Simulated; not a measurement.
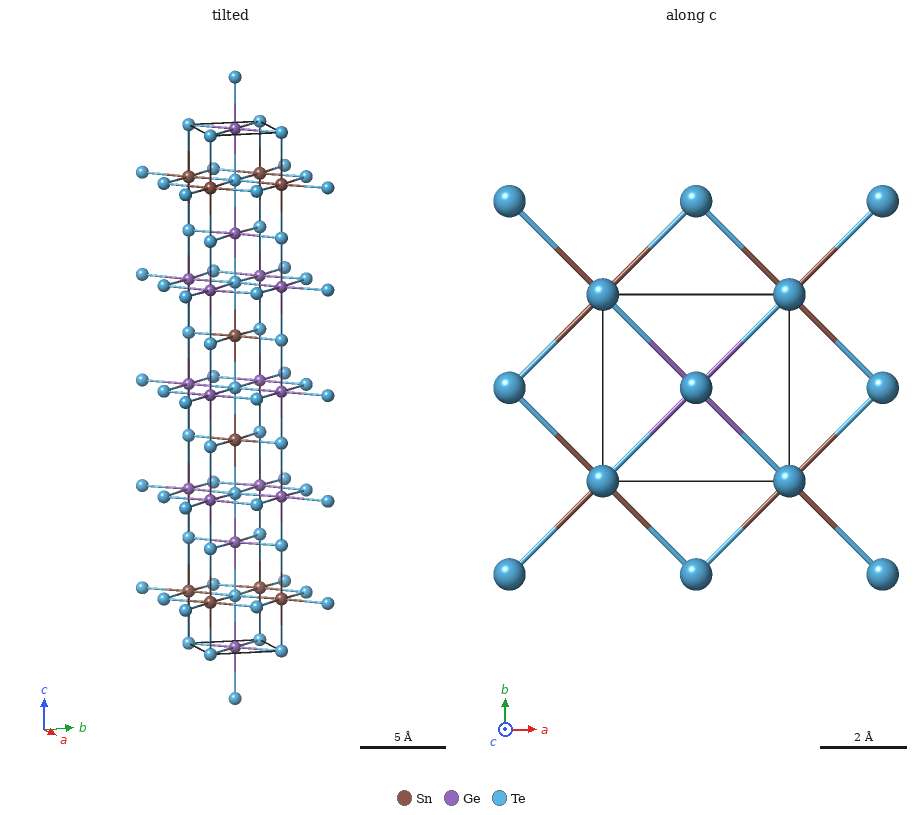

Ball-and-stick drawing of the structure, looking slightly off an axis and along the c axis. The conventional unit cell is outlined; an atom on or near a face, edge or corner is repeated at each equivalent position. Some atoms of the next cells are drawn as well. Cell: a = 4.38 Å, b = 4.38 Å, c = 30.92 Å, α = 90.00°, β = 90.00°, γ = 90.00°.

Source of the structure: a structure type filled with these elements by a generator (whether the compound takes this form wasn't checked). Earlier steps of the study, as a rule a relaxation of our own, may have changed the cell and positions, so they can lie some per cent off the listed ones. It went into a calculation with the program.

> Characterise what is shown.

It has the composition Sn2Ge3Te5. Its lattice is body-centred tetragonal, its space group I4/mmm (No. 139). The cell holds 20 atoms (4 Sn, 6 Ge, 10 Te), Z = 2. Each Sn has six Te in an octahedral arrangement at about 3.1 to 3.2 Å. Each Ge atom is coordinated by six Te in a distorted octahedral arrangement at about 2.9 to 3.2 Å. Te takes three kinds of site: 4e with five Ge and one Sn in a distorted octahedral arrangement (about 2.9 to 3.1 Å to Ge, 3.2 Å to Sn); 4e with four Sn and two Ge in an octahedral arrangement (about 3.1 Å to Sn, 3.1 to 3.2 Å to Ge); 2a with four Ge and two Sn in an octahedral arrangement (about 3.1 Å to Ge, 3.1 Å to Sn). The bonds build a three-dimensional framework.

Calculation details: unnamed code, DFT PBE, scalar-relativistic, plane waves, PAW; a cutoff energy of 420 eV, k-points about 0.17 Å⁻¹ apart, Gaussian smearing of 0.01 eV, no spin polarisation.

> Does it come out as a metal, or with a gap?

A semiconductor at this level, with a gap of 0.14 eV, indirect.

> What are the atomic charges by Bader's partition?

Sn +0.65 e; Ge +0.43 e; Te -0.57 to -0.47 e.

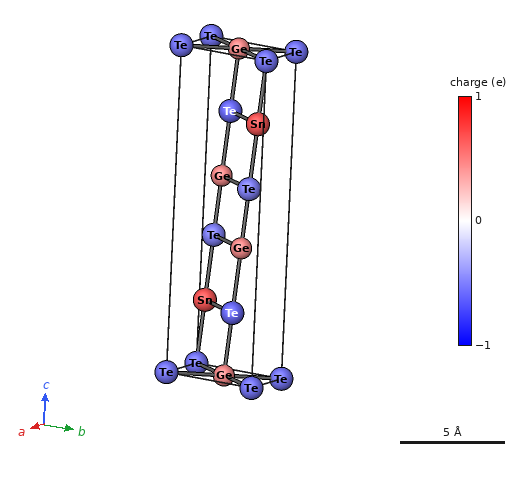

The atoms coloured by those charges. The run's cell of 10 atoms is drawn in a reduced setting, so axes and origin can differ from the first picture.

> Is the structure relaxed at this level of theory?

Yes. All forces vanish to within 0.01 eV/Å. The pressure is 0.0 GPa, close to zero.

The PBE single point behind this (10 atoms in its input) took 5.3 min (wall time) on 4 threads of AMD EPYC 7R43 (Zen 3), with a peak memory of 5.2 GiB. Command: `dft run input.yaml --threads 4 --pin off --max-ram 8192MiB --backend cpu --events-out ev --progress --plain --runs-dir out`. The host was shared, and the program was a development build.
